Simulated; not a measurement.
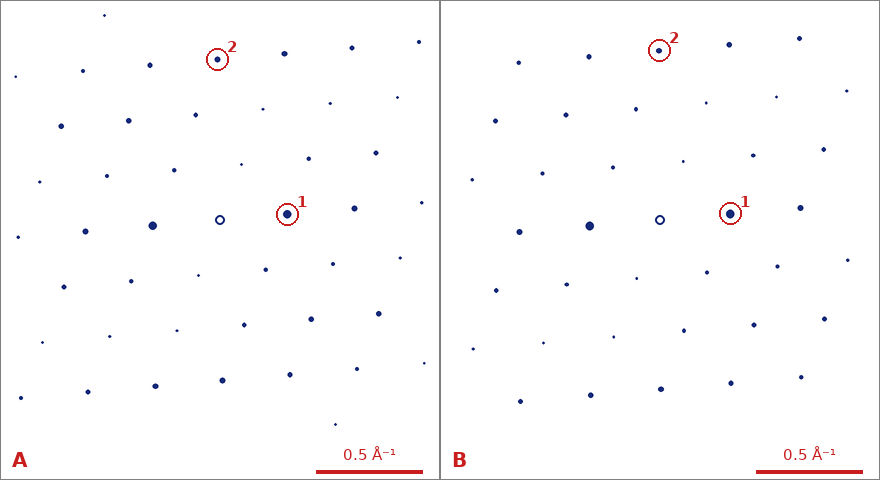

Kinematic electron diffraction patterns (200 kV, B = 0.5 Å², same scale) along [011] of the run's own cell, for the start and the end of one relaxation of HfTe2 with DFT PBEsol, scalar-relativistic, plane waves, PAW. k mesh 10×10×6. The start is a generated model structure, and the relaxation ends in the nearest stationary point of its symmetry, not necessarily the ground state. Spot 1 is -1 1 -1 and spot 2 is -2 -1 1 in both.

Start structure:

```
Hf Te
1.0
     4.09754    0.00000    0.00000
    -2.04877    3.54858    0.00000
     0.00000    0.00000    6.61019
Hf Te
1 2
Direct
  0.00000 0.00000 0.00000
  0.33333 0.66667 0.25200
  0.66667 0.33333 0.74800
```

Which pattern belongs to the start structure, and which to the relaxed one?

A is the start: its cell gives d(1) = 3.127 Å, d(2) = 1.314 Å and an angle of 86.0°. B is the relaxed structure, with d(1) = 2.993 Å (-4.3 %), d(2) = 1.246 Å (-5.2 %) and 85.4°.

What did the relaxation do to the structure and the energy?

The volume changed by -10.5 % to 28.68 Å³ an atom; with the mean shift removed, the atoms moved by up to 0.12 Å relative to the cell; the space group stayed P-3m1 (No. 164); the free energy fell by 48 meV an atom. Relaxed cell: a = 3.876 Å, b = 3.876 Å, c = 6.614 Å, α = 90.00°, β = 90.00°, γ = 120.00°.

Timing: the PBEsol cell relaxation behind this (3 atoms in its input) took 21 s on 4 threads of Arm Neoverse V2, with a peak memory of 0.55 GiB. Command: `dft run input.yaml --threads 4 --pin off --max-ram 8192MiB --backend cpu --events-out ev --progress --plain --runs-dir out`. The host was shared, and the program was a development build.
